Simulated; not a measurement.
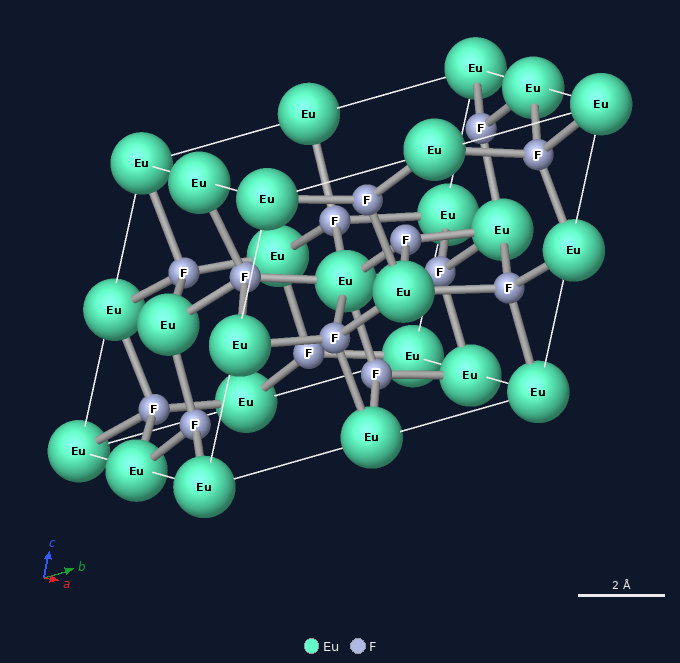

Fig. 1: The input geometry (ball-and-stick view of the cell of the calculation, seen slightly off an axis). An atom can appear more than once, as a periodic image.

## EuF₂: single-point calculation (part 1 of 2)

EuF₂ (defect cell, 21 atoms in the cell), computed with DFT, PBE, plane waves, PAW, Ueff = 6 eV on Eu f, spin-polarised.

Some settings of this run were made unusual or wrong on purpose.

The input:
```yaml
crystal:
  lattice:
    - [0.0, 5.9052912575, -5.9052912575]
    - [5.9052912575, 5.9052912575, 0.0]
    - [5.9052912575, 0.0, -5.9052912575]
  atoms:
    - { symbol: Eu, position: [0.5062796632, -0.0201863288, 0.0031660126], spin: 7.47 }
    - { symbol: Eu, position: [0.9799600876, 0.5061115138, 0.0031111633], spin: 7.47 }
    - { symbol: Eu, position: [0.9985622968, -0.0015826074, 0.0011895343], spin: 7.47 }
    - { symbol: Eu, position: [0.5131302248, 0.5129369349, 0.486493721], spin: 7.47 }
    - { symbol: Eu, position: [0.5062486708, -0.0203390393, 0.5102112002], spin: 7.47 }
    - { symbol: Eu, position: [0.9799171471, 0.5060564537, 0.5100912893], spin: 7.47 }
    - { symbol: Eu, position: [1.0090494401, 0.0088579799, 0.4906916537], spin: 7.47 }
    - { symbol: F, position: [0.3648780867, 0.8709184939, 0.3817530231] }
    - { symbol: F, position: [0.871125837, 0.3646863359, 0.3816908129] }
    - { symbol: F, position: [0.8817919345, 0.8815967056, 0.3862275614] }
    - { symbol: F, position: [0.3584112479, 0.9047977572, 0.8681124919] }
    - { symbol: F, position: [0.9049670712, 0.3582736454, 0.8680133918] }
    - { symbol: F, position: [0.8818249853, 0.8816852189, 0.8496785262] }
    - { symbol: F, position: [0.1467870587, 0.1466370471, 0.1157833942] }
    - { symbol: F, position: [0.0831321981, 0.6285603997, 0.1437983549] }
    - { symbol: F, position: [0.6287117815, 0.0829395569, 0.1439070713] }
    - { symbol: F, position: [0.6274773716, 0.627332382, 0.138840832] }
    - { symbol: F, position: [0.1467888983, 0.1465781913, 0.5901321456] }
    - { symbol: F, position: [0.1577106271, 0.5875102419, 0.6269878445] }
    - { symbol: F, position: [0.5877197022, 0.1575038792, 0.6270499644] }
    - { symbol: F, position: [0.6274300341, 0.6271831175, 0.6056101572] }
  host:
    lattice:
      - [0.0, 2.9526456287, 2.9526456287]
      - [2.9526456287, 0.0, 2.9526456287]
      - [2.9526456287, 2.9526456287, 0.0]
    atoms:
      - { symbol: Eu, position: [0.0, 0.0, 0.0] }
      - { symbol: F, position: [0.25, 0.25, 0.25] }
      - { symbol: F, position: [0.75, 0.75, 0.75] }
basis:
  ecutwfc: 420
  xc_grid: 2
  ecutrho_ratio: 2
kpoints:
  mp_grid: { grid: [2, 2, 2], shift: [0.0, 0.0, 0.0] }
hamiltonian:
  xc: pbe
  hubbard: { sites: [{ species: Eu, l: f, u_eff: 6.0 }] }
scf:
  occupations: { method: gaussian, width: 0.02 }
  lower_state_search: "off"
  max_iter: 60
output:
  forces: true
  eigenvalues: true
magnetization:
  spin_polarized: true
```

Run on 8 threads of Intel Xeon @ 2.90GHz (Ice Lake), 32 GiB of memory available, shared host.

Launch command:
```bash
dft run input.yaml --threads 8 --pin off --max-ram 14336MiB --backend cpu --events-out ev --progress --plain --runs-dir out
```

What the program printed:
```
Warning: basis.ecutrho_ratio = 2 (ecutrho = 840 eV) is below the records' recommended 1680 eV
settings of this run that can trade accuracy for cost: basis.ecutrho_ratio < 4. Do not mix this run's numbers with those of runs without the same settings; the input reference describes each key
Eu: projections on atomic orbitals take those of the free atom [Kr 4d10] 4f7 5s2 5p6 5d0 6s2, of charge +0.00 (hamiltonian.pseudopotentials.projection_atoms); the dataset's partial waves leave at most 1.0e-3 of an orbital's norm unspanned inside its sphere
F: projections on atomic orbitals take those of the free atom [He] 2s2 2p5, of charge +0.00 (hamiltonian.pseudopotentials.projection_atoms); the dataset's partial waves leave at most 1.6e-8 of an orbital's norm unspanned inside its sphere
Engine: dft, x86_64-unknown-linux-gnu
Pseudopotentials: kind: paw
Pseudopotential: Eu, paw, valence charge 17, recommended cutoff 420 eV (normal), Eu.paw
Pseudopotential: F, paw, valence charge 7, recommended cutoff 420 eV (normal), F.paw
Functional definition: PBE
  parameter kappa = 0.804
  parameter beta = 0.06672455060314922
  exchange = pbe_x(kappa = kappa, mu = beta*pi^2/3)
  correlation = pbe_c(beta = beta)
Crystal: 21 atoms, lattice volume = 411.864 Å³
Basis set: ecut = 420 eV, 7991 PW (Γ), exchange–correlation on 96×96×96 points (8 copies of the dense FFT grid, shifted against one another)
Bands: 162, of which v1, the nominal top of the filled ones, is band 109 counted from 1 (108 counted from 0)
Symmetry: 1 space group operations
Space group: P1 (ITA 1), of the structure as read, at distance tolerance 7.4e-5 Å
Magnetic group: BNS 1.1 (UNI 1), of the structure as read, at distance tolerance 7.4e-5 Å
k-points: 8
Non-local potential: Eu, projectors of the file, l = 0: 3, l = 1: 2, l = 2: 2, l = 3: 3
Non-local potential: F, projectors of the file, l = 0: 2, l = 1: 2, l = 2: 1
PAW form: soft (Blöchl's): semilocal exchange-correlation on the pseudo side does not see the compensation charge
PAW one-centre angular grid: Eu, 590 points (default); XC on 64 Gauss nodes
PAW one-centre angular grid: F, 110 points (default); XC on 64 Gauss nodes
Initial density: superposition of atomic densities (chi_scale 0.1, normalization cell)
Starting moments: Σ|m| = 52.29 μB on 7 of 21 sites
Initial wavefunctions: pseudopotential atomic-orbital guess
Functional: x = pbe(κ = 0.804, μ = 0.2195149727645171), c = pbe(β = 0.06672455060314922)
SCF iter   1: F=—  HF=-72716.049341 eV  |F-HF|=—  |Δ(HF+E_count)|=         —  Δρ=2.64e-1 (↑2.64e-1 ↓1.98e-1)  dr2=4.93e1  dr2_m=1.93e2  M=49.000 μB ∫|m|=50.140 μB  β_m=1.00  ethr=3.10e-3  ⟨swp⟩=5.9  Hψ=9380  notcnv=0  defer=94
preconditioner: auto → Resta (q_TF=auto, 2.452 Å⁻¹)  ε∞=3.6  [insulator: Δε(μ)=4.683 eV  Ē_g=16.266 eV  σ=0.020 eV  W_gap=1.00  n_scr=112 (ndim 8)  ℏωp=26.1 eV  f_vac=0.080  D(μ)=0.00/eV (n_scr^D=0)  ε∞_Penn≈3.6]
spin=Collinear: Resta preconditioning applied to the charge; magnetization (m = ρ↑ − ρ↓) channel mixes plain (no charge-response kernel on spin).
SCF iter   2: F=—  HF=-72667.274425 eV  |F-HF|=—  |Δ(HF+E_count)|=    4.88e1  Δρ=5.30e-2 (↑5.30e-2 ↓2.49e-2)  dr2=1.27e1  dr2_m=4.10e0  M=49.000 μB ∫|m|=49.648 μB  β_m=1.00  ethr=3.10e-3  ⟨swp⟩=3.9  Hψ=6593  notcnv=0  defer=379
SCF iter   3: F=—  HF=-72681.693120 eV  |F-HF|=—  |Δ(HF+E_count)|=    1.44e1  Δρ=1.54e-2 (↑1.54e-2 ↓1.25e-2)  dr2=2.63e0  dr2_m=7.84e-2  M=49.000 μB ∫|m|=49.530 μB  β_m=1.00  ethr=3.10e-3  ⟨swp⟩=8.0  Hψ=8109  notcnv=0  defer=374
SCF iter   4: F=—  HF=-72698.737630 eV  |F-HF|=—  |Δ(HF+E_count)|=    1.70e1  Δρ=7.01e-3 (↑7.01e-3 ↓3.34e-3)  dr2=1.82e-1  dr2_m=6.21e-2  M=49.000 μB ∫|m|=49.518 μB  β_m=0.30  ethr=1.21e-3  ⟨swp⟩=6.2  Hψ=6326  notcnv=0  defer=393
SCF iter   5: F=—  HF=-72710.281244 eV  |F-HF|=—  |Δ(HF+E_count)|=    1.15e1  Δρ=5.15e-3 (↑5.15e-3 ↓5.01e-3)  dr2=8.51e-2  dr2_m=7.19e-2  M=49.000 μB ∫|m|=49.492 μB  β_m=0.30  ethr=8.38e-5  ⟨swp⟩=5.1  Hψ=5387  notcnv=0  defer=392
Mixer restart at iter 5: flushing history
spin-set hold released at iteration 5 (site moments contracting): the magnetisation degrees of freedom join the quasi-Newton model from the next iteration; the mixer history was flushed
SCF iter   6: F=—  HF=-72714.790750 eV  |F-HF|=—  |Δ(HF+E_count)|=    4.51e0  Δρ=5.13e-3 (↑4.47e-3 ↓5.13e-3)  dr2=5.89e-2  dr2_m=7.34e-2  M=49.000 μB ∫|m|=49.475 μB  β_m=0.64  ethr=3.92e-5  ⟨swp⟩=5.8  Hψ=5595  notcnv=0  defer=404
SCF iter   7: F=—  HF=-72719.899804 eV  |F-HF|=—  |Δ(HF+E_count)|=    5.11e0  Δρ=3.35e-3 (↑3.35e-3 ↓1.54e-3)  dr2=1.95e-2  dr2_m=2.09e-2  M=49.000 μB ∫|m|=49.438 μB  β_m=0.72  ethr=2.72e-5  ⟨swp⟩=6.9  Hψ=8135  notcnv=0  defer=393
SCF iter   8: F=—  HF=-72719.909071 eV  |F-HF|=—  |Δ(HF+E_count)|=   9.27e-3  Δρ=8.50e-4 (↑5.76e-4 ↓8.50e-4)  dr2=7.75e-3  dr2_m=3.29e-4  M=49.000 μB ∫|m|=49.446 μB  β_m=0.68  ethr=8.97e-6  ⟨swp⟩=5.9  Hψ=5813  notcnv=0  defer=380
SCF iter   9: F=—  HF=-72719.908732 eV  |F-HF|=—  |Δ(HF+E_count)|=   3.38e-4  Δρ=4.03e-4 (↑1.89e-4 ↓4.03e-4)  dr2=1.65e-3  dr2_m=1.36e-4  M=49.000 μB ∫|m|=49.442 μB  β_m=0.84  ethr=3.57e-6  ⟨swp⟩=4.7  Hψ=4333  notcnv=0  defer=369
SCF iter  10: F=—  HF=-72719.909229 eV  |F-HF|=—  |Δ(HF+E_count)|=   4.96e-4  Δρ=1.26e-4 (↑1.12e-4 ↓1.26e-4)  dr2=2.75e-4  dr2_m=1.68e-5  M=49.000 μB ∫|m|=49.441 μB  β_m=0.92  ethr=7.59e-7  ⟨swp⟩=5.1  Hψ=4313  notcnv=0  defer=368
SCF iter  11: F=—  HF=-72719.909327 eV  |F-HF|=—  |Δ(HF+E_count)|=   9.80e-5  Δρ=1.21e-4 (↑1.21e-4 ↓5.80e-5)  dr2=9.57e-5  dr2_m=9.29e-6  M=49.000 μB ∫|m|=49.440 μB  β_m=0.72  ethr=1.27e-7  ⟨swp⟩=5.1  Hψ=4890  notcnv=0  defer=368
SCF iter  12: F=—  HF=-72719.909851 eV  |F-HF|=—  |Δ(HF+E_count)|=   5.25e-4  Δρ=1.74e-5 (↑1.12e-5 ↓1.74e-5)  dr2=3.62e-6  dr2_m=5.28e-7  M=49.000 μB ∫|m|=49.440 μB  β_m=0.86  ethr=4.41e-8  ⟨swp⟩=4.5  Hψ=4840  notcnv=0  defer=365
SCF iter  13: F=—  HF=-72719.909854 eV  |F-HF|=—  |Δ(HF+E_count)|=   2.26e-6  Δρ=1.13e-5 (↑1.13e-5 ↓8.51e-6)  dr2=1.09e-6  dr2_m=4.14e-8  M=49.000 μB ∫|m|=49.440 μB  β_m=0.70  ethr=1.67e-9  ⟨swp⟩=2.0  Hψ=4273  notcnv=0  defer=363
SCF iter  14: F=—  HF=-72719.909853 eV  |F-HF|=—  |Δ(HF+E_count)|=   2.20e-7  Δρ=2.10e-6 (↑2.10e-6 ↓2.00e-6)  dr2=1.23e-7  dr2_m=1.23e-9  M=49.000 μB ∫|m|=49.440 μB  β_m=0.85  ethr=5.02e-10  ⟨swp⟩=2.0  Hψ=4009  notcnv=0  defer=363
SCF iter  15: F=-72719.909854 eV  HF=-72719.909854 eV  |F-HF|=1.02e-8  |Δ(HF+E_count)|=   1.08e-7  Δρ=1.09e-6 (↑1.09e-6 ↓7.12e-7)  dr2=2.28e-8  dr2_m=7.46e-10  M=49.000 μB ∫|m|=49.440 μB  ethr=4.61e-11  ⟨swp⟩=15.7  Hψ=14962  notcnv=0
SCF 1 converged in 15 iterations: F = -72719.909854 eV  dr2 = 2.28e-8
  greatest PAW one-centre occupation: 1.000 electrons in one spin orbital (limit 2), on the Eu atom at site 3 (counted from 0), in its partial waves of l = 0
```

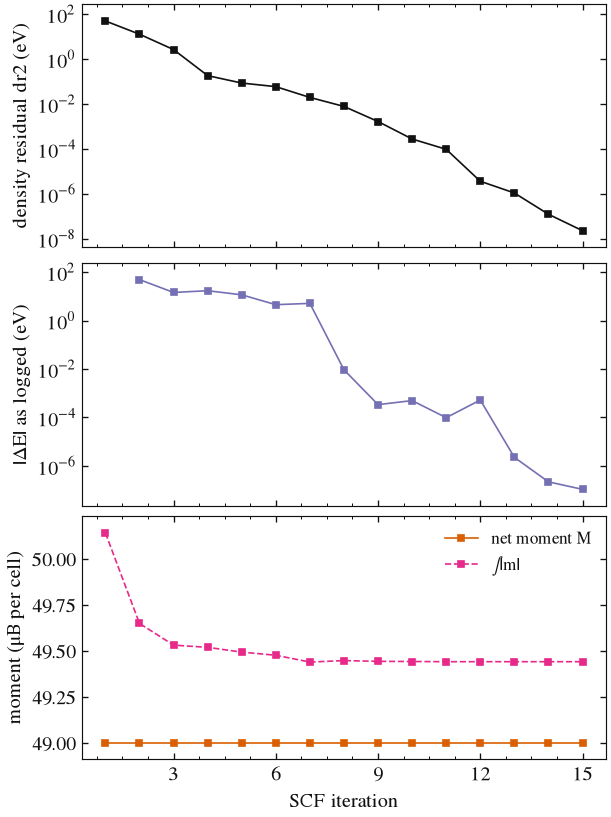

Fig. 2: Convergence of the self-consistent field: density residual dr2, size of the energy change and magnetic moment against the SCF iteration. The residual falls at every step. The net moment stays at 49.0 μB per cell.

```
SCF converged after 15 iterations
Magnetization: 49.0000 μB (133.0000 up, 84.0000 down)
Absolute magnetization: 49.4403 μB (∫|ρ↑−ρ↓|, with the PAW one-centre terms)
Spin contamination: 0.0374 ħ² per cell (⟨S²⟩ above its minimum at these occupations)
Per-site moments (μB) at R_I (Å): [(6.719677383560803, 0.99391017828126), (6.719702430916735, 0.9939306810956033), (6.749663227469875, 1.015216920370414), (6.691414217766208, 0.9779102425585527), (6.719722973175787, 0.9939520126090059), (6.719726780292329, 0.993954915050318), (6.732256606579295, 1.0025216399535917), (-0.007568948170394708, 1.0025251503297918), (-0.007569346176282321, 1.0025216399535917), (-0.008118001879264423, 1.0107545908133364), (-0.008539447116110656, 1.015216920370414), (-0.008538263177108386, 1.0152436003778964), (-0.008116680003907395, 1.0107492783898602), (-0.007223386156145656, 1.0223496564840968), (-0.007549492518056749, 1.0323070680638888), (-0.00754781019637472, 1.0323302958386136), (-0.014182464212605788, 0.9779102425585527), (-0.007221177931281163, 1.022348107827026), (-0.008394359523804658, 1.0082572043106726), (-0.00839295517762406, 1.0082902872466144), (-0.014178837634117264, 0.9779428507608037)]
Free energy (F): -72719.909854 eV
Harris-Foulkes:  -72719.909854 eV  (|F-HF|=1.02e-8)
Internal energy: -72719.909854 eV  (E = F + TS)
E sigma→0 (E₀):  -72719.909854 eV
Fermi energy:    7.646642 eV
--- Per-component energies (eV) ---
  E_band       = -827.016717
  E_kinetic    = 5337.873262
  E_local      = -25803.791375  (includes V_loc(G=0)·N_el)
  E_nonlocal   = 4420.543797
  E_hartree    = 10374.947531
  E_xc         = -2356.468855
  E_vxc        = -2849.815353  (∫ρ·V_xc dr)
  E_hubbard    = 0.636756  (on-site DFT+U / exact-exchange correction)
  E_vhub       = -145.871237  (the Hubbard potential's part of the band-sum identity)
  E_paw        = -47564.105677  (= ΣΔE_a)
  E_vpaw       = -2536.165296  (= ΣTr[D̂ρ^β])
  E_aug_tail   = 0.309767  (compensation charges beyond the density's cutoff)
  E_ewald      = -17129.855060
  E_smearing   = -0.000000  (= −TS)
  E_closure    = -0.000000  (closes the sum)
  Σ components = -72719.909854   (vs F -72719.909854, Δ=0.00e0)
```

Cost: the run behind this (21 atoms in its input) needed 18 s (wall time) on 8 threads of Intel Xeon Platinum 8375C (Ice Lake). The machine was shared, so the time is rough. The program was a development build.
